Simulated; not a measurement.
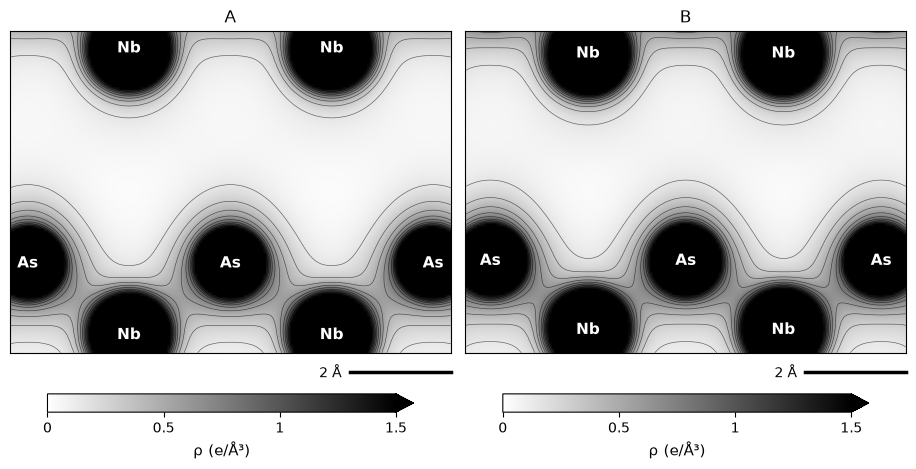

NbAs. The valence pseudo-density of two cells that differ in size, on the (11̄0) plane of each (indices in the axes of the calculation cell), at one length scale and on one colour scale: A has 22.8 Å³ an atom and B 20.4.

Space group F-43m; started from the zinc blende prototype, which need not be the ambient phase.

These are results of an electronic-structure code, DFT PBEsol, scalar-relativistic, plane waves, PAW, not measurements.

What does the compression do to the bonding and the properties?

Answer. From the larger cell to the smaller, Nb–As goes from 2.45 to 2.37 Å, and the density at its midpoint from 0.56 to 0.64 e/Å³; the pressure goes from 4.5 to 21 GPa.

Cost: of two timed runs behind this (PBEsol single point; inputs of 2 atoms), the shorter took 3.7 s of wall time and the longer 7.7 s, on one thread of virtual AMD Turin (Zen 5). The hosts were shared, and the program was a development build.
